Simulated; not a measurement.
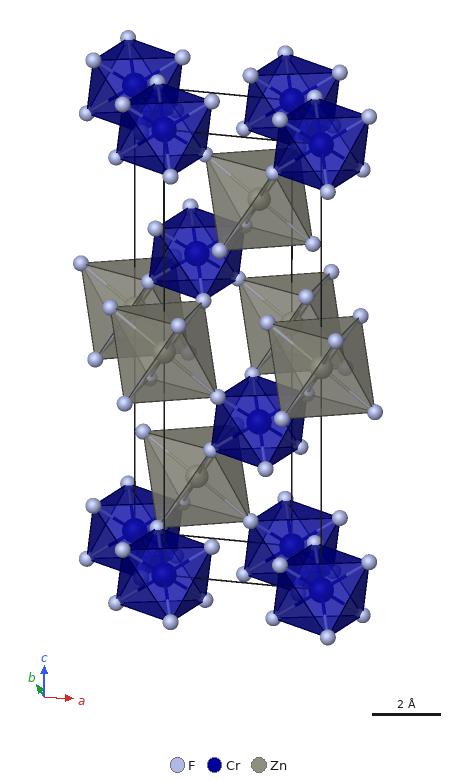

*The input geometry (polyhedral view of the cell 3 times as large as that of the calculation, set on its symmetry axes, seen slightly off an axis; polyhedra are completed across the faces of the cell).*

# Geometry relaxation of ZnCrF6 (part 1 of 3)

- system: ZnCrF6 (R-3, 8 atoms in the cell)
- method: DFT, r2SCAN, plane waves, PAW, no spin polarisation

The structure is a generated one, with these elements put on the sites of a known structure type; it need not be a known phase.

## The input
```yaml
crystal:
  lattice:
    - [2.47542197, 4.28755072, 0.0]
    - [-2.47542197, 4.28755072, 0.0]
    - [0.0, -2.85836782, 4.56410827]
  atoms:
    - { symbol: F, position: [0.244, 0.624, 0.775] }
    - { symbol: F, position: [0.907, 0.244, 0.775] }
    - { symbol: F, position: [0.624, 0.907, 0.775] }
    - { symbol: F, position: [0.756, 0.376, 0.225] }
    - { symbol: F, position: [0.093, 0.756, 0.225] }
    - { symbol: F, position: [0.376, 0.093, 0.225] }
    - { symbol: Cr, position: [0.0, 0.0, 0.0] }
    - { symbol: Zn, position: [0.5, 0.5, 0.5] }
  symmetry: { tolerance: 0.0003 }
kpoints:
  mp_grid: { grid: [5, 5, 5], shift: [0.5, 0.5, 0.5] }
magnetization:
  spin_polarized: false
scf:
  occupations: { method: fermi_dirac }
hamiltonian:
  pseudopotentials: { kind: paw }
  xc: r2scan
basis:
  ecutwfc: 500
output:
  forces: true
  stress: true
  eigenvalues: true
relax:
  max_steps: 40
  cell: {}
```

Launched with:
```bash
dft run input.yaml --threads 1 --pin off --max-ram 2560MiB --backend cpu --events-out ev --progress --plain --runs-dir out
```

## The program's output
```
Warning: crystal.lattice misses the space group found at crystal.symmetry.tolerance 3.0e-4 in a digit that the deck types, which is why this is a warning: making the lattice exact moves one of its numbers by a whole unit of that number's last typed decimal, or more. The operation that it misses by the most changes a squared length by the fraction 2.40e-6. The run uses the lattice that is a stretch of the typed one, with no rotation, onto the one that keeps every operation to a double's rounding (on a very oblique basis the stretch itself rounds by more); the deck's lattice vector that moved farthest moved by 3.42e-6 Å. To run the lattice as typed, set crystal.symmetry.tolerance under 2.39e-6, the least fraction by which an operation that the lattice misses changes a squared length (the same key also sets how far an atom may lie from its image, so lowering it can lose operations that the atoms keep only within it), or set crystal.symmetry.detect: false (a key that needs symmetry detection or time reversal refuses this as the deck is read). crystal.lattice made exact, in Å and degrees: [[2.4754202661786735, 4.2875536711071245, 3.16267015358358e-7], [-2.4754202661786735, 4.2875536711071245, 3.162670152934912e-7], [5.979975365529722e-17, -2.8583694507381985, 4.564108059155361]]. Pasted over the deck's crystal.lattice, beside positions in fractional coordinates, it runs the same cell (given as lengths and angles, that cell in the form's own orientation, a rigid turn of the misfit's size from the one run here, for which a checkpoint.post_process_only pass over this run's state can be refused: where this run relaxes nothing, give such a pass this deck's own crystal.lattice, as typed; behind a relaxation, as crystal.lattice, the state's own cell, identity.cell in its checkpoint.json), and a matrix so pasted ends this notice, except on a very skew basis of the lattice, where the rounding of the pasted numbers themselves can read as a misfit: the cell is then moved again, and that move is told again. The lattice as run is in this notice's lattice.as_run_ang field (Run.prep()["deck_notices"] in Python, the deck_notice line of an events file, deck_notices of dft run --dry-run=json, or deck_notices in record.json in the deck's checkpoint.write directory).
Warning: crystal.symmetry: narrowed to the stabiliser of the k-point mesh — unitary ops 6 → 2; excluded 4 operations that carry a point of the 5×5×5 mesh (shift [0.5, 0.5, 0.5]) off the mesh (the run samples exactly the mesh kpoints.mp_grid names, as under crystal.symmetry.detect: false, and its converged state has the mesh's symmetry, not the crystal's; ε∞, the Born charges and the force constants of a linear response (`dielectric:` by the response, `phonons.method: dfpt`) are averaged over those of the crystal's operations that the state keeps within a tolerance, where `mesh_tensors`, `unaveraged_element` or `gamma_mean_max_change_ev_ang2` stands beside them; a row that `dielectric.field_direction` solves alone is averaged likewise, with nothing beside; a Γ-centred mesh of equal divisions is mapped onto itself by every operation and keeps the whole group, as does a half-shifted one under kpoints.further_shifts: images)
Engine: dft, aarch64-unknown-linux-gnu
Pseudopotentials: kind: paw
Pseudopotential: F, paw, valence charge 7, recommended cutoff 500 eV (meta_gga), F.paw
Pseudopotential: Cr, paw, valence charge 14, recommended cutoff 500 eV (meta_gga), Cr.paw
Pseudopotential: Zn, paw, valence charge 12, recommended cutoff 500 eV (meta_gga), Zn.paw
Functional definition: r2SCAN
  parameter k0 = 0.174
  parameter k1 = 0.065
  parameter a1 = 4.9479
  exchange = r2scan_x(k0 = k0, k1 = k1, a1 = a1)
  correlation = r2scan_c
Crystal: 8 atoms, lattice volume = 96.882 Å³
Basis set: ecut = 500 eV, 2471 PW (Γ), exchange–correlation on 160×160×160 points (64 copies of the dense FFT grid, shifted against one another)
Bands: 42, of which v1, the nominal top of the filled ones, is band 34 counted from 1 (33 counted from 0)
Symmetry: 2 space group operations
k-points: 63 of 125
Non-local potential: F, projectors of the file, l = 0: 2, l = 1: 2, l = 2: 1
Non-local potential: Cr, projectors of the file, l = 0: 3, l = 1: 2, l = 2: 3, l = 3: 1
Non-local potential: Zn, projectors of the file, l = 0: 2, l = 1: 2, l = 2: 3, l = 3: 1
PAW form: soft (Blöchl's): semilocal exchange-correlation on the pseudo side does not see the compensation charge
PAW frozen core: F, regenerated for the run's functional (the file was generated under x = pbe(κ = 0.804, μ = 0.2195149727645171), c = pbe(β = 0.06672455060314922))
PAW frozen core: Cr, regenerated for the run's functional (the file was generated under x = pbe(κ = 0.804, μ = 0.2195149727645171), c = pbe(β = 0.06672455060314922))
PAW frozen core: Zn, regenerated for the run's functional (the file was generated under x = pbe(κ = 0.804, μ = 0.2195149727645171), c = pbe(β = 0.06672455060314922))
PAW one-centre angular grid: F, 302 points (default); XC on 160 Gauss nodes
PAW one-centre angular grid: Cr, 590 points (default); XC on 160 Gauss nodes
PAW one-centre angular grid: Zn, 590 points (default); XC on 261 of its mesh's 2673 points in the sphere
Initial density: superposition of atomic densities (neutral atoms: chi_scale 0, normalization atom), corrected by the library's trained network
Initial wavefunctions: pseudopotential atomic-orbital guess
Functional: x = r2scan, c = r2scan; τ floored in thin density (d = 2e-4 eV/Å³)
SCF iter   1: F=—  HF=-11569.498888 eV  |F-HF|=—  |Δ(HF+E_count)|=         —  Δρ=2.63e-2  dr2=7.36e-1  dr2_τ=2.62e-1  ethr=1.77e-3  ⟨swp⟩=6.1  Hψ=10823  notcnv=0
preconditioner: auto → LDOS  [metal: Δε(μ)=0.002 eV  Ē_g=14.223 eV  σ=0.100 eV  W_gap=0.00  n_scr=26 (ndim 8)  ℏωp=29.2 eV  f_vac=0.162  D(μ)=12.58/eV (n_scr^D=180)  β→1.0]
SCF iter   2: F=—  HF=-11569.538225 eV  |F-HF|=—  |Δ(HF+E_count)|=   3.93e-2  Δρ=1.89e-2  dr2=3.62e-1  dr2_τ=7.61e-3  ethr=1.08e-3  ⟨swp⟩=2.0  Hψ=5077  notcnv=0
SCF iter   3: F=—  HF=-11569.501078 eV  |F-HF|=—  |Δ(HF+E_count)|=   3.71e-2  Δρ=1.66e-2  dr2=3.12e-1  dr2_τ=5.51e-3  ethr=5.32e-4  ⟨swp⟩=2.0  Hψ=4635  notcnv=0
SCF iter   4: F=—  HF=-11569.462178 eV  |F-HF|=—  |Δ(HF+E_count)|=   3.89e-2  Δρ=1.09e-2  dr2=1.23e-1  dr2_τ=3.64e-3  ethr=4.59e-4  ⟨swp⟩=2.0  Hψ=3276  notcnv=0
SCF iter   5: F=—  HF=-11569.450197 eV  |F-HF|=—  |Δ(HF+E_count)|=   1.20e-2  Δρ=4.50e-3  dr2=9.23e-3  dr2_τ=8.69e-4  ethr=1.81e-4  ⟨swp⟩=2.0  Hψ=2927  notcnv=0
SCF iter   6: F=—  HF=-11569.448617 eV  |F-HF|=—  |Δ(HF+E_count)|=   1.58e-3  Δρ=2.31e-3  dr2=1.74e-3  dr2_τ=2.61e-4  ethr=1.36e-5  ⟨swp⟩=2.0  Hψ=4981  notcnv=0  defer=1
SCF iter   7: F=—  HF=-11569.448262 eV  |F-HF|=—  |Δ(HF+E_count)|=   3.55e-4  Δρ=5.24e-4  dr2=9.06e-5  dr2_τ=9.31e-6  ethr=2.56e-6  ⟨swp⟩=1.0  Hψ=2632  notcnv=0  defer=1
SCF iter   8: F=—  HF=-11569.448277 eV  |F-HF|=—  |Δ(HF+E_count)|=   1.48e-5  Δρ=8.60e-5  dr2=4.72e-6  dr2_τ=3.79e-7  ethr=1.33e-7  ⟨swp⟩=2.0  Hψ=4842  notcnv=0  defer=1
SCF iter   9: F=—  HF=-11569.448277 eV  |F-HF|=—  |Δ(HF+E_count)|=   3.39e-7  Δρ=3.11e-5  dr2=3.08e-7  dr2_τ=3.69e-8  ethr=6.94e-9  ⟨swp⟩=2.7  Hψ=4465  notcnv=0  defer=1
SCF iter  10: F=-11569.448277 eV  HF=-11569.448277 eV  |F-HF|=5.18e-8  |Δ(HF+E_count)|=   3.73e-8  Δρ=1.52e-5  dr2=8.50e-8  dr2_τ=1.06e-8  ethr=1.47e-10  ⟨swp⟩=5.8  Hψ=10244  notcnv=0
SCF 1 converged in 10 iterations: F = -11569.448277 eV  dr2 = 8.50e-8
  greatest PAW one-centre occupation: 1.000 electrons in one spin orbital (limit 2), on the Cr atom at site 6 (counted from 0), in its partial waves of l = 0
relax step   1: F+E_penalty+E_count = -11569.44827696 eV  Δ(F+E_penalty+E_count) = +0.000e0 eV  max|allowed force component| = 5.134e-1 eV/Å  Δτ_max = 0.0000 Å  P = -6.221 GPa  Ω = 96.882 Å³  (10 SCF iters, dr2 threshold 1.00e-7 eV, accepted)
Crystal: 8 atoms, lattice volume = 94.875 Å³
Basis set: ecut = 500 eV, 2375 PW (Γ), exchange–correlation on 160×160×160 points (64 copies of the dense FFT grid, shifted against one another)
Initial density: handed on by an earlier stage of this run
Initial wavefunctions: those handed on with the density
iter 1 solved again at ethr=3.82e-5 eV; its pass at ethr=3.10e-3 eV (dr2=2.60e-2 eV) is discarded
SCF iter   1: F=—  HF=-11569.655696 eV  |F-HF|=—  |Δ(HF+E_count)|=         —  Δρ=9.65e-3  dr2=2.60e-2  dr2_τ=9.03e-1  ethr=3.82e-5  ⟨swp⟩=1.0  Hψ=12235  notcnv=0
preconditioner: auto → LDOS  [metal: Δε(μ)=0.003 eV  Ē_g=14.108 eV  σ=0.100 eV  W_gap=0.01  n_scr=26 (ndim 8)  ℏωp=29.5 eV  f_vac=0.160  D(μ)=12.17/eV (n_scr^D=174)  β→1.0]
SCF iter   2: F=—  HF=-11569.605249 eV  |F-HF|=—  |Δ(HF+E_count)|=   5.04e-2  Δρ=1.17e-2  dr2=4.44e-2  dr2_τ=4.53e-3  ethr=3.82e-5  ⟨swp⟩=2.0  Hψ=5344  notcnv=0  defer=1  recentre
SCF iter   3: F=—  HF=-11569.593116 eV  |F-HF|=—  |Δ(HF+E_count)|=   1.21e-2  Δρ=2.59e-3  dr2=2.09e-3  dr2_τ=3.05e-4  ethr=3.82e-5  ⟨swp⟩=2.0  Hψ=4194  notcnv=0  defer=1
SCF iter   4: F=—  HF=-11569.593383 eV  |F-HF|=—  |Δ(HF+E_count)|=   2.67e-4  Δρ=8.28e-4  dr2=5.57e-4  dr2_τ=3.16e-5  ethr=3.08e-6  ⟨swp⟩=1.0  Hψ=2837  notcnv=0  defer=1
SCF iter   5: F=—  HF=-11569.593416 eV  |F-HF|=—  |Δ(HF+E_count)|=   3.25e-5  Δρ=5.94e-4  dr2=3.91e-4  dr2_τ=7.24e-6  ethr=8.19e-7  ⟨swp⟩=2.0  Hψ=2933  notcnv=0  defer=1
SCF iter   6: F=—  HF=-11569.593396 eV  |F-HF|=—  |Δ(HF+E_count)|=   2.01e-5  Δρ=4.82e-4  dr2=2.68e-4  dr2_τ=5.06e-6  ethr=5.75e-7  ⟨swp⟩=1.5  Hψ=2657  notcnv=0  defer=1
SCF iter   7: F=—  HF=-11569.593360 eV  |F-HF|=—  |Δ(HF+E_count)|=   3.55e-5  Δρ=1.62e-4  dr2=2.64e-5  dr2_τ=1.11e-6  ethr=3.94e-7  ⟨swp⟩=1.5  Hψ=2677  notcnv=0  defer=1
SCF iter   8: F=—  HF=-11569.593357 eV  |F-HF|=—  |Δ(HF+E_count)|=   3.12e-6  Δρ=5.23e-5  dr2=1.01e-6  dr2_τ=1.34e-7  ethr=3.88e-8  ⟨swp⟩=2.0  Hψ=3738  notcnv=0  defer=1
SCF iter   9: F=-11569.593357 eV  HF=-11569.593357 eV  |F-HF|=1.66e-7  |Δ(HF+E_count)|=   2.82e-7  Δρ=3.15e-5  dr2=3.15e-7  dr2_τ=3.79e-8  ethr=1.18e-9  ⟨swp⟩=6.4  Hψ=11077  notcnv=0
SCF 2 converged in 9 iterations: F = -11569.593357 eV  dr2 = 3.15e-7
relax step   2: F+E_penalty+E_count = -11569.59335710 eV  Δ(F+E_penalty+E_count) = -1.451e-1 eV  max|allowed force component| = 2.143e-1 eV/Å  Δτ_max = 0.0493 Å  P = -3.320 GPa  Ω = 94.875 Å³  energy of the carried Pulay correction = +2.060e-3 eV  (9 SCF iters, dr2 threshold 8.00e-7 eV, accepted)
Crystal: 8 atoms, lattice volume = 92.711 Å³
Basis set: ecut = 500 eV, 2327 PW (Γ), exchange–correlation on 160×160×160 points (64 copies of the dense FFT grid, shifted against one another)
iter 1 solved again at ethr=1.73e-5 eV; its pass at ethr=3.10e-3 eV (dr2=1.17e-2 eV) is discarded
SCF iter   1: F=—  HF=-11569.615276 eV  |F-HF|=—  |Δ(HF+E_count)|=         —  Δρ=5.38e-3  dr2=1.18e-2  dr2_τ=3.13e-1  ethr=1.73e-5  ⟨swp⟩=1.0  Hψ=13434  notcnv=0
preconditioner: auto → LDOS  [metal: Δε(μ)=0.003 eV  Ē_g=14.373 eV  σ=0.100 eV  W_gap=0.01  n_scr=26 (ndim 8)  ℏωp=29.9 eV  f_vac=0.155  D(μ)=12.27/eV (n_scr^D=174)  β→1.0]
SCF iter   2: F=—  HF=-11569.635479 eV  |F-HF|=—  |Δ(HF+E_count)|=   2.02e-2  Δρ=3.72e-3  dr2=5.59e-3  dr2_τ=3.23e-4  ethr=1.73e-5  ⟨swp⟩=2.0  Hψ=5292  notcnv=0
SCF iter   3: F=—  HF=-11569.633102 eV  |F-HF|=—  |Δ(HF+E_count)|=   2.38e-3  Δρ=1.25e-3  dr2=6.97e-4  dr2_τ=5.08e-5  ethr=8.22e-6  ⟨swp⟩=2.0  Hψ=4302  notcnv=0
SCF iter   4: F=—  HF=-11569.632898 eV  |F-HF|=—  |Δ(HF+E_count)|=   2.05e-4  Δρ=4.98e-4  dr2=2.15e-4  dr2_τ=1.19e-5  ethr=1.03e-6  ⟨swp⟩=2.0  Hψ=4153  notcnv=0
SCF iter   5: F=—  HF=-11569.632899 eV  |F-HF|=—  |Δ(HF+E_count)|=   1.20e-6  Δρ=4.12e-4  dr2=1.73e-4  dr2_τ=4.45e-6  ethr=3.16e-7  ⟨swp⟩=2.0  Hψ=3483  notcnv=0
SCF iter   6: F=—  HF=-11569.632892 eV  |F-HF|=—  |Δ(HF+E_count)|=   7.18e-6  Δρ=3.38e-4  dr2=1.30e-4  dr2_τ=2.58e-6  ethr=2.55e-7  ⟨swp⟩=1.0  Hψ=2594  notcnv=0
SCF iter   7: F=—  HF=-11569.632876 eV  |F-HF|=—  |Δ(HF+E_count)|=   1.60e-5  Δρ=1.51e-4  dr2=2.10e-5  dr2_τ=7.45e-7  ethr=1.92e-7  ⟨swp⟩=1.0  Hψ=2594  notcnv=0
SCF iter   8: F=-11569.632873 eV  HF=-11569.632873 eV  |F-HF|=2.50e-7  |Δ(HF+E_count)|=   2.55e-6  Δρ=4.18e-5  dr2=7.21e-7  dr2_τ=6.92e-8  ethr=1.18e-9  ⟨swp⟩=5.8  Hψ=13119  notcnv=0
SCF 3 converged in 8 iterations: F = -11569.632873 eV  dr2 = 7.21e-7
relax step   3: F+E_penalty+E_count = -11569.63287281 eV  Δ(F+E_penalty+E_count) = -3.952e-2 eV  max|allowed force component| = 7.186e-3 eV/Å  Δτ_max = 0.0276 Å  P = +0.459 GPa  Ω = 92.711 Å³  energy of the carried Pulay correction = +4.363e-3 eV  (8 SCF iters, dr2 threshold 8.00e-7 eV, accepted)
Crystal: 8 atoms, lattice volume = 93.478 Å³
Basis set: ecut = 500 eV, 2351 PW (Γ), exchange–correlation on 160×160×160 points (64 copies of the dense FFT grid, shifted against one another)
iter 1 solved again at ethr=2.22e-6 eV; its pass at ethr=3.10e-3 eV (dr2=1.51e-3 eV) is discarded
SCF iter   1: F=—  HF=-11569.609604 eV  |F-HF|=—  |Δ(HF+E_count)|=         —  Δρ=2.13e-3  dr2=1.51e-3  dr2_τ=4.84e-2  ethr=2.22e-6  ⟨swp⟩=2.0  Hψ=11510  notcnv=0
preconditioner: auto → LDOS  [metal: Δε(μ)=0.011 eV  Ē_g=14.289 eV  σ=0.100 eV  W_gap=0.03  n_scr=26 (ndim 8)  ℏωp=29.7 eV  f_vac=0.169  D(μ)=12.35/eV (n_scr^D=174)  β→1.0]
SCF iter   2: F=—  HF=-11569.634485 eV  |F-HF|=—  |Δ(HF+E_count)|=   2.49e-2  Δρ=1.23e-3  dr2=5.59e-4  dr2_τ=5.33e-5  ethr=2.21e-6  ⟨swp⟩=2.0  Hψ=5292  notcnv=0
SCF iter   3: F=—  HF=-11569.634355 eV  |F-HF|=—  |Δ(HF+E_count)|=   1.30e-4  Δρ=5.56e-4  dr2=1.38e-4  dr2_τ=1.07e-5  ethr=8.22e-7  ⟨swp⟩=2.0  Hψ=4039  notcnv=0
SCF iter   4: F=—  HF=-11569.634334 eV  |F-HF|=—  |Δ(HF+E_count)|=   2.10e-5  Δρ=2.39e-4  dr2=5.53e-5  dr2_τ=2.27e-6  ethr=2.03e-7  ⟨swp⟩=2.7  Hψ=3996  notcnv=0
SCF iter   5: F=—  HF=-11569.634335 eV  |F-HF|=—  |Δ(HF+E_count)|=   9.15e-7  Δρ=2.00e-4  dr2=4.23e-5  dr2_τ=8.55e-7  ethr=8.14e-8  ⟨swp⟩=1.5  Hψ=2681  notcnv=0
SCF iter   6: F=—  HF=-11569.634332 eV  |F-HF|=—  |Δ(HF+E_count)|=   2.37e-6  Δρ=1.63e-4  dr2=2.98e-5  dr2_τ=6.02e-7  ethr=6.22e-8  ⟨swp⟩=1.0  Hψ=2646  notcnv=0
SCF iter   7: F=—  HF=-11569.634329 eV  |F-HF|=—  |Δ(HF+E_count)|=   3.51e-6  Δρ=6.09e-5  dr2=3.76e-6  dr2_τ=1.17e-7  ethr=4.38e-8  ⟨swp⟩=2.1  Hψ=3172  notcnv=0
SCF iter   8: F=-11569.634327 eV  HF=-11569.634328 eV  |F-HF|=3.88e-7  |Δ(HF+E_count)|=   7.48e-7  Δρ=2.64e-5  dr2=4.65e-7  dr2_τ=2.16e-8  ethr=9.95e-10  ⟨swp⟩=4.0  Hψ=11749  notcnv=0
SCF 4 converged in 8 iterations: F = -11569.634327 eV  dr2 = 4.65e-7
relax step   4: F+E_penalty+E_count = -11569.63432749 eV  Δ(F+E_penalty+E_count) = -1.455e-3 eV  max|allowed force component| = 1.361e-2 eV/Å  Δτ_max = 0.0112 Å  P = +0.113 GPa  Ω = 93.478 Å³  energy of the carried Pulay correction = +3.537e-3 eV  (8 SCF iters, dr2 threshold 6.77e-7 eV, accepted)
Crystal: 8 atoms, lattice volume = 94.526 Å³
Basis set: ecut = 500 eV, 2387 PW (Γ), exchange–correlation on 160×160×160 points (64 copies of the dense FFT grid, shifted against one another)
iter 1 solved again at ethr=6.59e-6 eV; its pass at ethr=3.10e-3 eV (dr2=4.48e-3 eV) is discarded
SCF iter   1: F=—  HF=-11569.548592 eV  |F-HF|=—  |Δ(HF+E_count)|=         —  Δρ=4.08e-3  dr2=4.41e-3  dr2_τ=1.73e-1  ethr=6.59e-6  ⟨swp⟩=2.1  Hψ=13206  notcnv=0
preconditioner: auto → LDOS  [metal: Δε(μ)=0.007 eV  Ē_g=14.251 eV  σ=0.100 eV  W_gap=0.02  n_scr=26 (ndim 8)  ℏωp=29.6 eV  f_vac=0.179  D(μ)=12.42/eV (n_scr^D=174)  β→1.0]
SCF iter   2: F=—  HF=-11569.635423 eV  |F-HF|=—  |Δ(HF+E_count)|=   8.68e-2  Δρ=2.63e-3  dr2=2.33e-3  dr2_τ=2.54e-4  ethr=6.48e-6  ⟨swp⟩=2.0  Hψ=5094  notcnv=0
SCF iter   3: F=—  HF=-11569.634935 eV  |F-HF|=—  |Δ(HF+E_count)|=   4.88e-4  Δρ=1.14e-3  dr2=5.12e-4  dr2_τ=4.88e-5  ethr=3.42e-6  ⟨swp⟩=2.6  Hψ=4897  notcnv=0
SCF iter   4: F=—  HF=-11569.634873 eV  |F-HF|=—  |Δ(HF+E_count)|=   6.19e-5  Δρ=4.26e-4  dr2=1.69e-4  dr2_τ=6.80e-6  ethr=7.53e-7  ⟨swp⟩=1.0  Hψ=2646  notcnv=0
SCF iter   5: F=—  HF=-11569.634873 eV  |F-HF|=—  |Δ(HF+E_count)|=   2.12e-7  Δρ=3.26e-4  dr2=1.15e-4  dr2_τ=2.34e-6  ethr=2.49e-7  ⟨swp⟩=1.0  Hψ=2646  notcnv=0
SCF iter   6: F=—  HF=-11569.634856 eV  |F-HF|=—  |Δ(HF+E_count)|=   1.72e-5  Δρ=2.51e-4  dr2=6.96e-5  dr2_τ=1.45e-6  ethr=1.70e-7  ⟨swp⟩=2.1  Hψ=3278  notcnv=0
SCF iter   7: F=—  HF=-11569.634851 eV  |F-HF|=—  |Δ(HF+E_count)|=   4.75e-6  Δρ=1.36e-4  dr2=1.90e-5  dr2_τ=4.77e-7  ethr=1.02e-7  ⟨swp⟩=2.0  Hψ=3963  notcnv=0
SCF iter   8: F=—  HF=-11569.634845 eV  |F-HF|=—  |Δ(HF+E_count)|=   6.10e-6  Δρ=3.20e-5  dr2=8.76e-7  dr2_τ=3.67e-8  ethr=2.79e-8  ⟨swp⟩=2.0  Hψ=4014  notcnv=0
SCF iter   9: F=—  HF=-11569.634845 eV  |F-HF|=—  |Δ(HF+E_count)|=   3.38e-8  Δρ=1.93e-5  dr2=1.20e-7  dr2_τ=1.48e-8  ethr=1.29e-9  ⟨swp⟩=2.0  Hψ=4685  notcnv=0
SCF iter  10: F=-11569.634845 eV  HF=-11569.634845 eV  |F-HF|=1.06e-8  |Δ(HF+E_count)|=   1.44e-8  Δρ=8.35e-6  dr2=2.28e-8  dr2_τ=3.54e-9  ethr=1.00e-10  ⟨swp⟩=4.8  Hψ=9953  notcnv=0
SCF 5 converged in 10 iterations: F = -11569.634845 eV  dr2 = 2.28e-8
relax step   5: F+E_penalty+E_count = -11569.63484502 eV  Δ(F+E_penalty+E_count) = -5.175e-4 eV  max|allowed force component| = 5.624e-3 eV/Å  Δτ_max = 0.0213 Å  P = -0.052 GPa  Ω = 94.526 Å³  energy of the carried Pulay correction = +2.426e-3 eV  (10 SCF iters, dr2 threshold 6.80e-8 eV, accepted)
Crystal: 8 atoms, lattice volume = 94.667 Å³
iter 1 solved again at ethr=1.93e-7 eV; its pass at ethr=3.10e-3 eV (dr2=1.32e-4 eV) is discarded
```

Cost: the run behind this (8 atoms in its input) took 3.8 min on one thread of Arm Neoverse V2, with a peak memory of 0.81 GiB. The host was shared, and the program was a development build.
